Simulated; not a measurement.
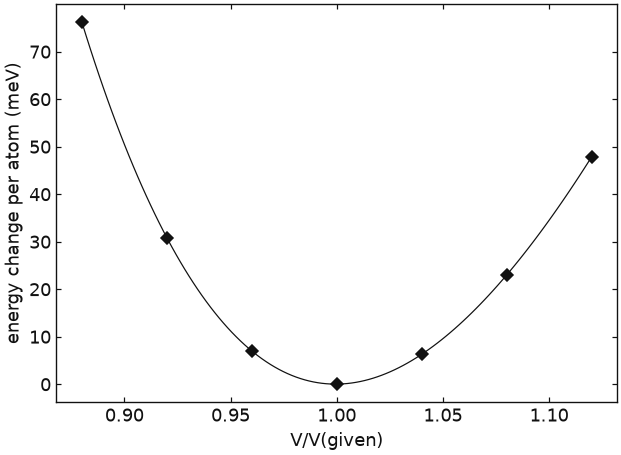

Plotted: energy change per atom against V/V(given) for Cu, space group Pm-3m (No. 221).

Starting cell:
```yaml
crystal:
  lattice:
    - [2.42999, 0.00000, 0.00000]
    - [0.00000, 2.42999, 0.00000]
    - [0.00000, 0.00000, 2.42999]
  atoms:
    - { symbol: Cu, position: [0.00000, 0.00000, 0.00000] }
```

Method: plane-wave DFT, scalar-relativistic PAW made under PBE with cores redone for the functional, no dispersion; the given relaxed cell is scaled uniformly, energy at zero smearing counts from the unscaled cell, pressure at the given Fermi-Dirac smearing is positive in compression. Level: revPBE, no spin polarisation.

wave cutoff 420 eV; smearing width 0.1 eV; k mesh 14×14×14.

V(given) is 14.35 Å³/atom.

From this curve and the settings, what does the calculation give for the pressure at the same points?

The pressure falls from 16.19 GPa at V/V(given) 0.88 to −7.87 GPa at 1.12, and changes sign near 1.00.

| V/V(given) | pressure (GPa) |
| --- | --- |
| 0.88 | 16.19 |
| 0.92 | 9.43 |
| 0.96 | 4.13 |
| 1.00 | −0.03 |
| 1.04 | −3.31 |
| 1.08 | −5.87 |
| 1.12 | −7.87 |

Timing: 7 timed runs behind this (revPBE equation of state) needed 0.82 to 1.4 s of wall time each (median 0.94 s), on 2 threads (processor not recorded). The program was a development build.
